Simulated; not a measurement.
## Band-structure calculation of HfO2 (part 1 of 2)

The run: band-structure calculation of HfO2 (Fm-3m, 3 atoms in the cell). Method and program: DFT, HSE06, plane waves, PAW, no spin polarisation (unnamed code).

The structure was built on a prototype by a generator. The geometry comes from this level: r2SCAN.

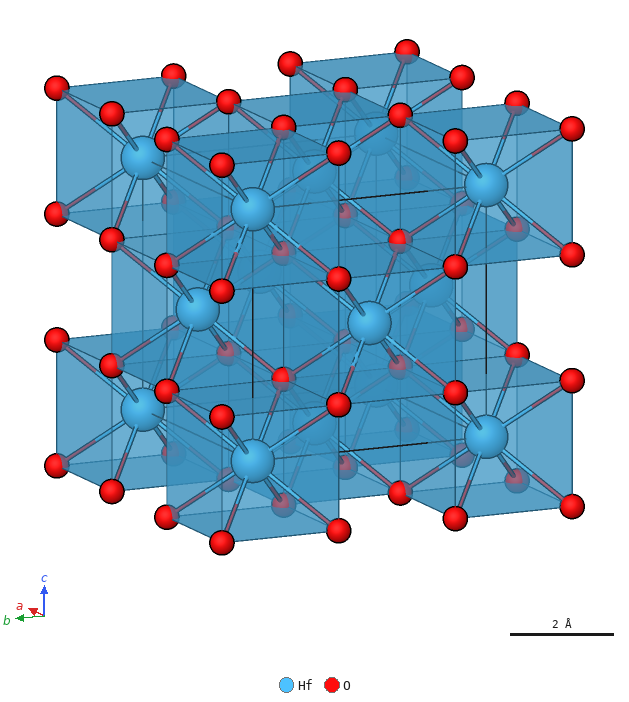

The structure as given in the input (polyhedral view of the cell 4 times as large as that of the calculation, set on its symmetry axes, seen at an oblique angle; polyhedra are completed across the faces of the cell).

Input
```yaml
crystal:
  lattice:
    - [0.0, 2.5291823184, 2.5291823184]
    - [2.5291823184, 0.0, 2.5291823184]
    - [2.5291823184, 2.5291823184, 0.0]
  atoms:
    - { symbol: Hf, position: [0.0, 0.0, 0.0] }
    - { symbol: O, position: [0.25, 0.25, 0.25] }
    - { symbol: O, position: [0.75, 0.75, 0.75] }
kpoints:
  mp_grid: { grid: [6, 6, 6] }
  band_path:
    path:
      - [0.0, 0.0, 0.0]
      - [0.5, 0.0, 0.5]
      - [0.625, 0.25, 0.625]
      - [0.375, 0.375, 0.75]
      - [0.5, 0.5, 0.5]
      - [0.5, 0.25, 0.75]
      - [0.0, 0.5, 0.5]
    npoints: 1
hamiltonian:
  xc: hse06
scf:
  occupations: { method: fixed }
  n_extra_bands: 4
output:
  forces: true
  stress: true
  eigenvalues: true
  write_density: true
  write_potential: true
  elf: true
  volumetric_format: npy
```

Hardware: 2 threads of Arm Neoverse N1, 60 GiB of memory available, shared host.

Launch command:
```bash
dft run input.yaml --threads 2 --pin off --max-ram 2211MiB --backend cpu --events-out ev --progress --plain --runs-dir out
```

Output
```
Warning: output.stress: scf.convergence.dr2_threshold = 1e-7 eV (the SCF's general default) is looser than the 3e-10 eV advised for a printed stress (1e-10 eV for each atom of the cell: 3). What an SCF threshold leaves in a stress goes as its square root, and in the free energy as the threshold itself, and one threshold admits the most on a small cell: of the crystals measured, under no hybrid functional and no lock of the moments, on runs that ended without the residual-converged pass, on stresses that held no estimate of that error, the worst erred by over 100 MPa in a component at 1e-7 eV an atom and by under 5 at 1e-10. Set scf.convergence.dr2_threshold to 3e-10 eV or tighter. The threshold is an SCF's pass mark: one that does not reach it within its budget of iterations ends unconverged, or closes short of it on a stop that the run arms, and scf.convergence.dr2_threshold's page says what that costs each kind of run
Warning: output.stress: scf.exx.energy_threshold = 1e-6 eV is looser than the 3e-8 eV advised for a stress under a hybrid functional (1e-8 eV for each atom of the cell: 3). Every SCF of the exchange loop can meet its threshold on dr2 while the loop round them stops early: no threshold on dr2 bounds what that leaves in the stress. Set scf.exx.energy_threshold to 3e-8 eV or tighter. The threshold is the loop's pass mark: a loop that does not reach it within its budget of cycles ends unconverged, and scf.exx.energy_threshold's page has the law
scf.n_extra_bands = 4 over 19 filled bands (N_el = 38.0): the run solves 23 bands
Engine: dft, aarch64-unknown-linux-gnu
Pseudopotentials: kind: paw
Pseudopotential: Hf, paw, valence charge 26, recommended cutoff 420 eV (normal), Hf.paw
Pseudopotential: O, paw, valence charge 6, recommended cutoff 420 eV (normal), O.paw
Functional definition: HSE06
  parameter a = 0.25
  parameter omega = 0.11/bohr
  exchange = pbe_x - a*pbe_x_sr(omega) + a*exact_x_sr(omega)
  correlation = pbe_c
davidson cushion auto → on  (no smearing: the cushion is to keep the highest requested band from converging to the state above it; pin scf.eigensolver.cushion to override)
Crystal: 3 atoms, lattice volume = 32.357 Å³
Basis set: ecut = 420 eV, 609 PW (Γ), exchange–correlation on 48×48×48 points (8 copies of the dense FFT grid, shifted against one another)
Bands: 23, of which v1, the nominal top of the filled ones, is band 19 counted from 1 (18 counted from 0)
Symmetry: 48 space group operations
Space group: Fm-3m (ITA 225), of the structure as read, at distance tolerance 3.2e-5 Å
k-points: 16 of 216
Non-local potential: Hf, projectors of the file, l = 0: 3, l = 1: 2, l = 2: 2, l = 3: 3
Non-local potential: O, projectors of the file, l = 0: 2, l = 1: 2, l = 2: 1
PAW form: soft (Blöchl's): semilocal exchange-correlation on the pseudo side does not see the compensation charge
PAW frozen core: Hf, regenerated for the run's functional, and the local potential with it (the file was generated under x = pbe(κ = 0.804, μ = 0.2195149727645171), c = pbe(β = 0.06672455060314922))
PAW frozen core: O, regenerated for the run's functional, and the local potential with it (the file was generated under x = pbe(κ = 0.804, μ = 0.2195149727645171), c = pbe(β = 0.06672455060314922))
PAW one-centre angular grid: Hf, 590 points (default); XC on 64 Gauss nodes
PAW one-centre angular grid: O, 110 points (default); XC on 96 Gauss nodes
Initial density: superposition of atomic densities (neutral atoms: chi_scale 0, normalization atom), corrected by the library's trained network
Initial wavefunctions: pseudopotential atomic-orbital guess
Functional: x = pbe(κ = 0.804, μ = 0.2195149727645171), c = pbe(β = 0.06672455060314922), warm-up for x = pbe(κ = 0.804, μ = 0.2195149727645171) + 0.25 (exact − pbe) at short range (hse, ω = 0.20786987370883472 Å⁻¹), c = pbe(β = 0.06672455060314922); HSE06 as pw.x's `hse` composes it (authors' and Libxc's form: `xc: wpbeh`)
SCF iter   1: F=—  HF=-16861.399222 eV  |F-HF|=—  |Δ(HF+E_count)|=         —  Δρ=2.20e-3  dr2=8.49e-4  ethr=1.77e-3  ⟨swp⟩=2.0  Hψ=2281  notcnv=0
preconditioner: auto → none  [insulator: Δε(μ)=3.814 eV  Ē_g=18.342 eV  n_scr=14 (ndim 8)  ℏωp=39.2 eV  f_vac=0.062]
SCF iter   2: F=-16861.399937 eV  HF=-16861.399804 eV  |F-HF|=1.33e-4  |Δ(HF+E_count)|=   5.82e-4  Δρ=1.25e-3  dr2=2.44e-4  ethr=2.23e-6  ⟨swp⟩=4.0  Hψ=1191  notcnv=0
SCF 1 stopped early in 2 iterations: F = -16861.399937 eV  dr2 = 2.44e-4
  greatest PAW one-centre occupation: 0.999 electrons in one spin orbital (limit 2), on the Hf atom at site 0 (counted from 0), in its partial waves of l = 3
Initial density: handed on by an earlier stage of this run
Initial wavefunctions: those handed on with the density
Functional: x = pbe(κ = 0.804, μ = 0.2195149727645171) + 0.25 (exact − pbe) at short range (hse, ω = 0.20786987370883472 Å⁻¹), c = pbe(β = 0.06672455060314922); HSE06 as pw.x's `hse` composes it (authors' and Libxc's form: `xc: wpbeh`)
Exchange kernel: α = 0.2500, screened, ω = 0.2079 Å⁻¹, Wigner–Seitz truncation, v(0) = 1045.6208 eV·Å³, q-mesh 6×6×6, nearest image of the exchange supercell L = 21.46 Å, pair-density grid 15×15×15, without the augmentation charges, whose exchange is taken in its separable form by FFT convolution over the k-point mesh (sized by the pseudopotential files, 20×20×20 at the most), smooth part of the exact exchange by density-matrix convolution
Frozen-core exchange: fock
SCF iter   1: F=—  HF=-16861.666021 eV  |F-HF|=—  |Δ(HF+E_count)|=         —  Δρ=1.09e-2  dr2=4.07e-2  ethr=6.42e-6  ⟨swp⟩=6.4  Hψ=1721  notcnv=0
preconditioner: auto → none  [insulator: Δε(μ)=5.535 eV  Ē_g=21.820 eV  n_scr=14 (ndim 8)  ℏωp=39.2 eV  f_vac=0.062]
SCF iter   2: F=—  HF=-16861.614920 eV  |F-HF|=—  |Δ(HF+E_count)|=   5.11e-2  Δρ=7.37e-3  dr2=1.11e-2  ethr=6.42e-6  ⟨swp⟩=4.0  Hψ=1427  notcnv=0
SCF iter   3: F=—  HF=-16861.611919 eV  |F-HF|=—  |Δ(HF+E_count)|=   3.00e-3  Δρ=2.08e-3  dr2=2.48e-3  ethr=6.42e-6  ⟨swp⟩=3.2  Hψ=1188  notcnv=0
SCF iter   4: F=—  HF=-16861.629767 eV  |F-HF|=—  |Δ(HF+E_count)|=   1.78e-2  Δρ=1.64e-3  dr2=1.02e-3  ethr=1.92e-6  ⟨swp⟩=4.0  Hψ=1328  notcnv=0
SCF iter   5: F=—  HF=-16861.629230 eV  |F-HF|=—  |Δ(HF+E_count)|=   5.37e-4  Δρ=6.89e-4  dr2=1.31e-4  ethr=1.92e-6  ⟨swp⟩=3.1  Hψ=1092  notcnv=0
iter 6 solved again at ethr=7.98e-9 eV; its pass at ethr=2.52e-7 eV (dr2=3.03e-6 eV) is discarded
SCF iter   6: F=—  HF=-16861.629198 eV  |F-HF|=—  |Δ(HF+E_count)|=   3.18e-5  Δρ=1.38e-4  dr2=2.66e-5  ethr=7.98e-9  ⟨swp⟩=3.0  Hψ=1902  notcnv=0
SCF iter   7: F=-16861.629420 eV  HF=-16861.629430 eV  |F-HF|=1.02e-5  |Δ(HF+E_count)|=   2.33e-4  Δρ=2.20e-4  dr2=1.89e-5  ethr=7.39e-9  ⟨swp⟩=4.5  Hψ=1449  notcnv=0
SCF 2 stopped early in 7 iterations: F = -16861.629420 eV  dr2 = 1.89e-5
  greatest PAW one-centre occupation: 1.002 electrons in one spin orbital (limit 2), on the Hf atom at site 0 (counted from 0), in its partial waves of l = 0
hybrid outer 1: dexx = +1.988e-2 eV, tail = 1.12e-3 eV
Exchange kernel: α = 0.2500, screened, ω = 0.2079 Å⁻¹, Wigner–Seitz truncation, v(0) = 1045.6208 eV·Å³, q-mesh 6×6×6, nearest image of the exchange supercell L = 21.46 Å, pair-density grid 15×15×15, without the augmentation charges, whose exchange is taken in its separable form by FFT convolution over the k-point mesh (sized by the pseudopotential files, 20×20×20 at the most), smooth part of the exact exchange by density-matrix convolution
Frozen-core exchange: fock
SCF iter   1: F=—  HF=-16861.628873 eV  |F-HF|=—  |Δ(HF+E_count)|=         —  Δρ=1.04e-4  dr2=1.32e-6  ethr=1.47e-5  ⟨swp⟩=2.0  Hψ=816  notcnv=0
preconditioner: auto → none  [insulator: Δε(μ)=5.409 eV  Ē_g=21.582 eV  n_scr=14 (ndim 8)  ℏωp=39.2 eV  f_vac=0.064]
SCF iter   2: F=—  HF=-16861.628879 eV  |F-HF|=—  |Δ(HF+E_count)|=   6.37e-6  Δρ=6.17e-5  dr2=7.53e-7  ethr=1.87e-9  ⟨swp⟩=4.8  Hψ=1476  notcnv=0
SCF iter   3: F=—  HF=-16861.628879 eV  |F-HF|=—  |Δ(HF+E_count)|=   1.62e-7  Δρ=2.19e-5  dr2=4.12e-8  ethr=1.76e-9  ⟨swp⟩=3.0  Hψ=950  notcnv=0
SCF iter   4: F=-16861.628879 eV  HF=-16861.628879 eV  |F-HF|=3.37e-9  |Δ(HF+E_count)|=   1.80e-7  Δρ=2.83e-6  dr2=2.56e-9  ethr=5.69e-11  ⟨swp⟩=4.1  Hψ=1306  notcnv=0
SCF 3 converged in 4 iterations: F = -16861.628879 eV  dr2 = 2.56e-9
  Residual-converged pass: ⟨swp⟩=2.7  Hψ=771  notcnv=0  max |occ|·‖R‖ = 2.4e-6 eV (tolerance 2.4e-6 eV)  dr2=2.56e-9  dr2_onsite=2.56e-9  max |Δocc| = 0.0e0
  greatest PAW one-centre occupation: 1.003 electrons in one spin orbital (limit 2), on the Hf atom at site 0 (counted from 0), in its partial waves of l = 0
hybrid outer 2: dexx = +3.308e-6 eV, tail = 1.59e-7 eV, Δε = 1.02e-2 eV (about 3.83e-4 eV left of the loop's levels)
Exchange kernel: α = 0.2500, screened, ω = 0.2079 Å⁻¹, Wigner–Seitz truncation, v(0) = 1045.6208 eV·Å³, q-mesh 6×6×6, nearest image of the exchange supercell L = 21.46 Å, pair-density grid 15×15×15, without the augmentation charges, whose exchange is taken in its separable form by FFT convolution over the k-point mesh (sized by the pseudopotential files, 20×20×20 at the most), smooth part of the exact exchange by density-matrix convolution
Frozen-core exchange: fock
SCF iter   1: F=—  HF=-16861.628879 eV  |F-HF|=—  |Δ(HF+E_count)|=         —  Δρ=4.62e-6  dr2=1.45e-9  ethr=2.09e-9  ⟨swp⟩=3.1  Hψ=852  notcnv=0
SCF iter   2: F=-16861.628879 eV  HF=-16861.628879 eV  |F-HF|=2.18e-11  |Δ(HF+E_count)|=   1.71e-9  Δρ=1.20e-6  dr2=3.82e-10  ethr=3.14e-12  ⟨swp⟩=4.0  Hψ=1349  notcnv=0
SCF 4 converged in 2 iterations: F = -16861.628879 eV  dr2 = 3.82e-10
  Residual-converged pass: ⟨swp⟩=2.0  Hψ=545  notcnv=0  max |occ|·‖R‖ = 2.3e-6 eV (tolerance 2.4e-6 eV)  dr2=3.82e-10  dr2_onsite=1.30e-10  max |Δocc| = 0.0e0
```

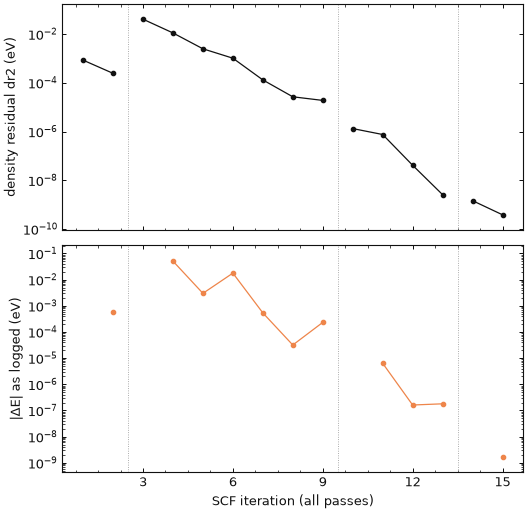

Convergence of the self-consistent field: density residual dr2 and size of the energy change against the SCF iteration. The run starts with a semilocal functional; after that each stretch between dotted lines is one SCF of the hybrid functional between two exact rebuilds of the exchange operator by the outer loop. Early passes are stopped at a loose threshold. The passes take 2, 7, 4 and 2 iterations.

```
hybrid outer 3: dexx = +2.216e-9 eV, tail = 1.29e-9 eV, Δε = 1.77e-4 eV (about 2.75e-5 eV left of the loop's levels), ΔF = 1.16e-18 eV/Å (tail 1.13e-18)
the search or the solves at the SCF's close seem to have found levels that the self-consistency loop had missed (the run counts 1). By its estimate they hold under 1e-12 electrons; where the run keeps them, the occupations were computed again with them
NSCF: frozen V_eff on 7 k-points
hybrid SCF converged: 3 outer / 13 inner (+2 warm-up), last move |dexx| = 2.22e-9 eV, tail = 1.29e-9 eV
Stability not checked: this state was not tested for a lower state beside it, because the functional holds exact exchange (a hybrid, or Hartree-Fock), whose exchange loop this test does not read (fock_operator; see scf.lower_state_search)
Free energy (F): -16861.628879 eV
Frozen-core exchange: fock
Harris-Foulkes:  -16861.628879 eV  (|F-HF|=2.18e-11)
Internal energy: -16861.628879 eV  (E = F + TS)
E sigma→0 (E₀):  -16861.628879 eV
Fermi energy:    15.155149 eV
```

Time and hardware: the HSE06 single point behind this (3 atoms in its input) took 1.8 min on 2 threads of Arm Neoverse N1. The machine was shared, and the unnamed code was a development build.
